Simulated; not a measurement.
## Run report: Mo₃Si, geometry relaxation (part 2 of 2)

Mo₃Si (P6/mmm, 4 atoms in the cell); DFT PBE, scalar-relativistic, plane waves, PAW, no spin polarisation; cutoff 420 eV, 12×12×10 k-mesh, Gaussian smearing of 0.1 eV. The structure was made by swapping elements on the sites of another compound; it need not be a known phase. It belongs to a series of runs on one base structure; here: Li3N type (P6/mmm, No. 191).

```
basis re-selected at this cell: Δ(F+E_penalty+E_count) = -3.390e-5 eV, ΔP = +0.000 GPa vs the last step (what re-selecting the basis moved, of the pressure what is left beyond the Pulay correction that the steps carried, after the strain that the cell walked since its last selection, with what the two solves' SCF thresholds leave and, on support functions, any second-order correction that the steps lacked; it is no measure of the basis error at this ecutwfc). This SCF's stress stands 1.07e-2 GPa from its target on what of the cell is left free (relax.cell.stress_tol is 5.00e-2 GPa) and its largest allowed force component is 7.40e-17 eV/Å (relax.f_tol is 1.00e-2 eV/Å): within both
SCF converged after 9 iterations
Free energy (F): -15499.708631 eV
Harris-Foulkes:  -15499.708631 eV  (|F-HF|=1.82e-12)
Internal energy: -15499.671847 eV  (E = F + TS)
E sigma→0 (E₀):  -15499.690239 eV
Entropy (-TS):   -0.036784 eV (-9.196 meV/atom)
Fermi energy:    13.522087 eV
--- Per-component energies (eV) ---
  E_band       = -430.841521
  E_kinetic    = 1364.482015
  E_local      = -3654.903020  (includes V_loc(G=0)·N_el)
  E_nonlocal   = 459.648656
  E_hartree    = 1283.006522
  E_xc         = -603.064500
  E_vxc        = -730.100588  (∫ρ·V_xc dr)
  E_paw        = -10118.105597  (= ΣΔE_a)
  E_vpaw       = -435.981728  (= ΣTr[D̂ρ^β])
  E_aug_tail   = 0.000100  (compensation charges beyond the density's cutoff)
  E_ewald      = -4230.736022
  E_smearing   = -0.036784  (= −TS)
  E_closure    = 0.000000  (closes the sum)
  Σ components = -15499.708631   (vs F -15499.708631, Δ=0.00e0)
--- Forces (eV/Å), atoms counted from 1 ---
  atom   1  Si     0.00000000    -0.00000000     0.00000000
  atom   2  Mo    -0.00000000    -0.00000000     0.00000000
  atom   3  Mo     0.00000000     0.00000000     0.00000000
  atom   4  Mo     0.00000000    -0.00000000     0.00000000
  max |Σ_I F_I| component: 1.85e-17 eV/Å
--- Stress (GPa, compression-positive) ---
        0.010744       0.000000       0.000000
        0.000000       0.010744       0.000000
        0.000000       0.000000      -0.004688
  P = ⅓ Tr σ = 0.0056 GPa (0.056 kbar)
--- Band table (eV; the first three rows and the last of 114) ---
  k-point 0: bands = ["-47.4089", "-47.2695", "-46.9009", "-21.8000", "-21.8000", "-21.5597", "-21.4858", "-21.4858", "-21.3171", "-21.0485", "-20.6817", "-20.6817", "3.7132", "9.6268", "9.6268", "10.1813", "12.0260", "12.0260", "12.1618", "12.1618", "12.4374", "12.7331", "12.7331", "12.7739", "13.5775", "13.5775", "14.8045", "16.1096"]
  k-point 1: bands = ["-47.4087", "-47.2696", "-46.9009", "-21.8000", "-21.8000", "-21.5574", "-21.4855", "-21.4855", "-21.3210", "-21.0487", "-20.6820", "-20.6820", "3.7835", "9.5485", "9.5485", "10.2310", "11.8684", "11.9938", "11.9938", "12.1838", "12.1838", "12.8645", "12.8645", "13.1072", "13.6563", "13.6563", "14.8562", "16.0294"]
  k-point 2: bands = ["-47.4082", "-47.2700", "-46.9009", "-21.7999", "-21.7999", "-21.5510", "-21.4848", "-21.4848", "-21.3316", "-21.0491", "-20.6829", "-20.6829", "3.9810", "9.3734", "9.3734", "10.2761", "11.1766", "11.7221", "11.7221", "12.5922", "12.5922", "13.0155", "13.0155", "13.2819", "13.8919", "13.8919", "14.9986", "15.7964"]
  k-point 113: bands = ["-47.4065", "-47.0883", "-47.0883", "-21.9931", "-21.5066", "-21.4979", "-21.4979", "-21.2470", "-21.2470", "-21.1963", "-21.1963", "-20.4963", "5.5680", "8.5478", "9.5928", "9.5928", "11.5727", "11.5727", "11.8644", "11.8644", "12.1474", "12.2898", "13.4396", "13.4396", "13.8200", "13.8200", "16.1047", "16.4825"]
--- Relaxed structure (3 steps of the walk, 3 accepted, 1 SCFs on fresh bases) ---
  F+E_penalty+E_count = -15499.70863072 eV   max|allowed force component| = 7.401e-17 eV/Å   (the final SCF, on the basis selected at the relaxed cell)
  cell:  # Å, volume = 77.1218 Å³
    - [4.401440727104069, 0.0, 0.0]
    - [-2.2007203635520347, 3.8117594829235752, 0.0]
    - [0.0, 0.0, 4.596814468107597]
  atoms:
    - { symbol: Si, position: [7.729994908705004e-36, -7.238093585807015e-37, 0.0] }
    - { symbol: Mo, position: [3.335510772034114e-36, -6.777487630346585e-36, 0.5] }
    - { symbol: Mo, position: [0.3333333333333333, 0.6666666666666667, 0.0] }
    - { symbol: Mo, position: [0.6666666666666667, 0.3333333333333333, 0.0] }
```

Trajectory as extended XYZ (Å, eV, eV/Å), 4 frames, from step=1 to step=4
```
4
Lattice="4.4007 0.0000 0.0000 -2.2003 3.8111 0.0000 0.0000 0.0000 4.5882" Properties=species:S:1:pos:R:3:forces:R:3 step=1 energy=-15499.70833 pressure_GPa=0.30
Si    0.0000    0.0000    0.0000    0.0000   0.0000   0.0000
Mo    0.0000    0.0000    2.2941    0.0000   0.0000   0.0000
Mo    0.0000    2.5407    0.0000    0.0000   0.0000   0.0000
Mo    2.2003    1.2704    0.0000    0.0000   0.0000   0.0000
4
Lattice="4.4025 0.0000 0.0000 -2.2012 3.8126 0.0000 0.0000 0.0000 4.5970" Properties=species:S:1:pos:R:3:forces:R:3 step=2 energy=-15499.70858 pressure_GPa=-0.08
Si    0.0000    0.0000    0.0000    0.0000   0.0000   0.0000
Mo    0.0000    0.0000    2.2985    0.0000   0.0000   0.0000
Mo    0.0000    2.5418    0.0000    0.0000   0.0000   0.0000
Mo    2.2012    1.2709    0.0000    0.0000   0.0000   0.0000
4
Lattice="4.4014 0.0000 0.0000 -2.2007 3.8118 0.0000 0.0000 0.0000 4.5968" Properties=species:S:1:pos:R:3:forces:R:3 step=3 energy=-15499.70860 pressure_GPa=0.01
Si    0.0000    0.0000    0.0000    0.0000   0.0000   0.0000
Mo    0.0000    0.0000    2.2984    0.0000   0.0000   0.0000
Mo    0.0000    2.5412    0.0000    0.0000   0.0000   0.0000
Mo    2.2007    1.2706    0.0000    0.0000   0.0000   0.0000
4
Lattice="4.4014 0.0000 0.0000 -2.2007 3.8118 0.0000 0.0000 0.0000 4.5968" Properties=species:S:1:pos:R:3:forces:R:3 step=4 energy=-15499.70863 pressure_GPa=0.01
Si    0.0000    0.0000    0.0000    0.0000   0.0000   0.0000
Mo    0.0000    0.0000    2.2984    0.0000   0.0000   0.0000
Mo    0.0000    2.5412    0.0000    0.0000   0.0000   0.0000
Mo    2.2007    1.2706    0.0000    0.0000   0.0000   0.0000
```

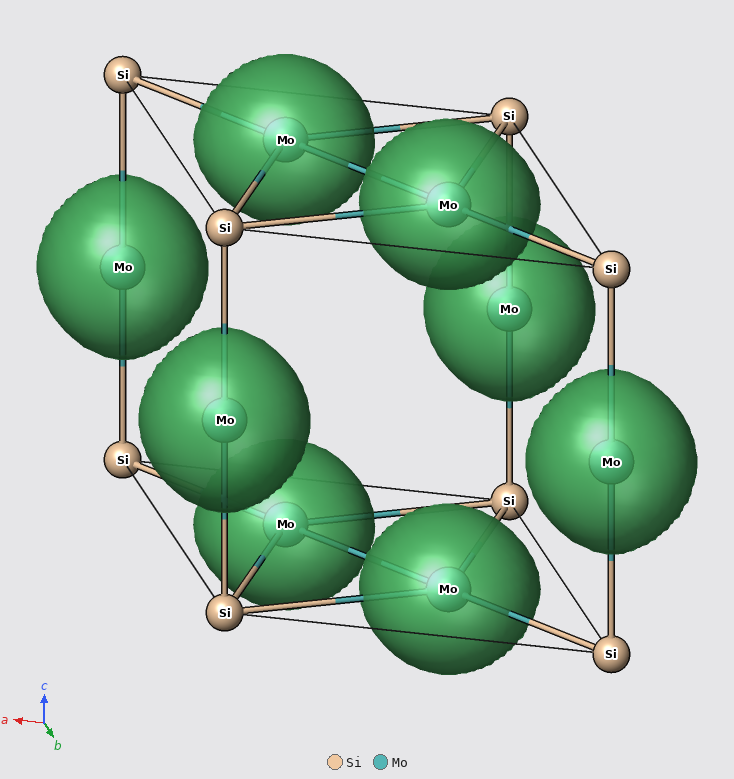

Figure 1. Isosurface of the valence pseudo-density at 0.8 e/Å³ (green), seen at an oblique angle. Sticks mark near contacts. The outline is the cell set on symmetry axes. At this value the density breaks into separate islands; it holds about 65 % of the electrons treated as valence (semicore included). It is pinched off along the Si–Mo (2.30 Å), Mo–Mo (2.54 Å) and Si–Mo (2.54 Å) contacts. On the grid the lowest density along these lines, outside the cores, is 0.53 e/Å³ (Si–Mo, 2.30 Å), 0.57 e/Å³ (Mo–Mo, 2.54 Å) and 0.4 e/Å³ (Si–Mo, 2.54 Å). In a PAW calculation such maps are meaningful between the atoms, not at the nuclei.

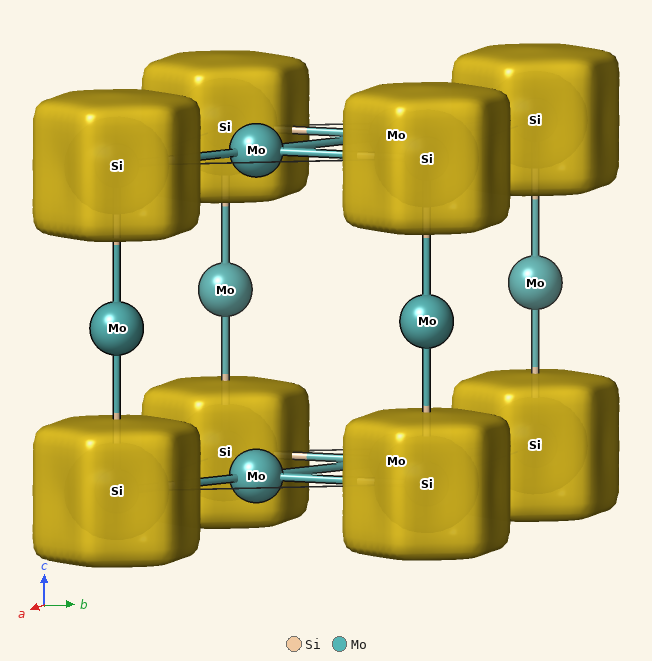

Figure 2. Isosurface of the ELF at 0.55 (yellow), seen slightly off an axis. Core shells and regions of very low density are left out. Sticks mark near contacts. The outline is the cell set on symmetry axes. Values along some short contacts: Si–Mo (2.30 Å): the ELF is about 0.45 at the midpoint. Mo–Mo (2.54 Å): the ELF is about 0.40 at the midpoint (no shared electron pair).

This output came from the following input.

Input
```yaml
crystal:
  lattice:
    - [4.4006530004, 0.0, 0.0]
    - [-2.2003265002, 3.8110772916, 0.0]
    - [0.0, 0.0, 4.588161753]
  atoms:
    - { symbol: Si, position: [0.0, 0.0, 0.0] }
    - { symbol: Mo, position: [0.0, 0.0, 0.5] }
    - { symbol: Mo, position: [0.3333333333, 0.6666666667, 0.0] }
    - { symbol: Mo, position: [0.6666666667, 0.3333333333, 0.0] }
basis:
  ecutwfc: 420
kpoints:
  mp_grid: { grid: [12, 12, 10] }
hamiltonian:
  xc: pbe
scf:
  occupations: { method: gaussian, width: 0.1 }
output:
  forces: true
  stress: true
  eigenvalues: true
  write_density: true
  write_potential: true
  elf: true
  volumetric_format: npy
relax:
  adjacent_minimum: "off"
  f_tol: 0.01
  max_steps: 80
  cell: { stress_tol: 0.05 }
```

Command:
```bash
dft run input.yaml --threads 1 --pin off --max-ram 2560MiB --backend cpu --events-out ev --progress --plain --runs-dir out
```

Summary

```csv
quantity,value
outcome,converged
space group (tolerance 0.01 Å),P6/mmm (191)
electrons treated,46
free energy,−15499.7086 eV
Fermi energy,13.522 eV
gap on the k-point mesh,none (metallic)
pressure,0.01 GPa
final volume,77.12 Å³
largest force (length of the vector) at the end,under 0.001 eV/Å
final cell,"a = 4.401 Å, b = 4.401 Å, c = 4.597 Å, α = 90.00°, β = 90.00°, γ = 120.00°"
hardware,"1 thread of Intel Xeon (Granite Rapids), 176 GiB of memory available, shared host"
wall time,29 s
peak memory,0.5 GiB
```
